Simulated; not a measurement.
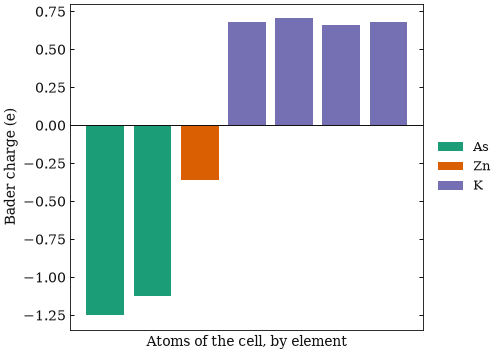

Bader charges of the atoms (positive: electrons lost). System: K$_{4}$ZnAs$_{2}$ (amorphous cell), 7 atoms in the cell. DFT with a composed functional (0.26 Slater + 0.74 rPW86 exchange, PBE correlation), PAW plane waves, no spin polarisation, 3×3×3 k mesh, 420 eV cutoff.

The Bader charges are K +0.68 e, Zn −0.36 e and As from −1.25 to −1.12 e. Summed over the cell, K gives up most (2.7 e) and As takes most (2.4 e).

The atoms aren't at rest in this cell (largest force 1.0 eV/Å), so the relaxed material can differ.

Run time: the run behind this (7 atoms in its input) needed 65 s of wall time on one thread (processor not recorded). The program was a development build.
